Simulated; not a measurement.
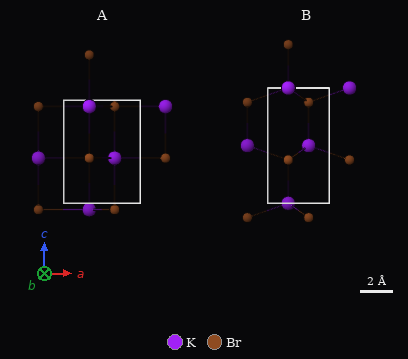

Two geometries of crystalline KBr (a generated structure, set up in P6_3mc), drawn at one scale. One is the start of a relaxation, the other its converged end. The picture is a ball-and-stick view of the cell of the calculation, seen along the b axis.

Level of theory: DFT, PBE, PAW with the program's default frozen-core files, scalar-relativistic. Set-up: plane-wave cutoff 420 eV; k-point mesh 10 × 10 × 6; occupations fermi dirac; smearing width 0.05 eV; no spin polarisation; cell and atoms relaxed; force threshold 0.005 eV/Å; at most 80 steps.

Q: Which one is relaxed?

A: Structure A is the relaxed one. Case: cell and atoms relaxed from a first guess. Over 13 accepted moves (16 points after the start) the energy falls by 453 meV per atom. The largest force component goes from 0.011 to under 0.0001 eV/Å. The pressure goes from 10.75 to 0.01 GPa. The line search rejected the trial step at point 10 of the run, counted from 0. The SCF was repeated twice at an unchanged geometry on a basis and grid sized afresh for the cell, which shifted the energy by 12.8 meV per atom at most. The largest moves relative to the cell, 0.41 Å, are those of K and Br atoms. By element the largest moves are Br 0.41 Å, K 0.41 Å. The volume changes by +38.7 %, with a = b 4.556 → 5.672 Å (+24.5 %), c 7.426 → 6.644 Å (−10.5 %). Among the contacts that change: Br–K 4.634 → 3.322 Å, Br–K 2.792 → 3.322 Å, Br–K 2.787 → 3.275 Å. New bonds form: Br–K (4.63 → 3.32 Å). Among the angles between lasting bonds that change: K–Br–K 109.3° → 90.0°, Br–K–Br 109.3° → 90.0°, Br–K–Br 109.6° → 120.0°. The space group (tolerance 0.01 Å) goes from P6_3mc (No. 186) to P6_3/mmc (No. 194). The run took of the order of 110 core-seconds on a shared host.
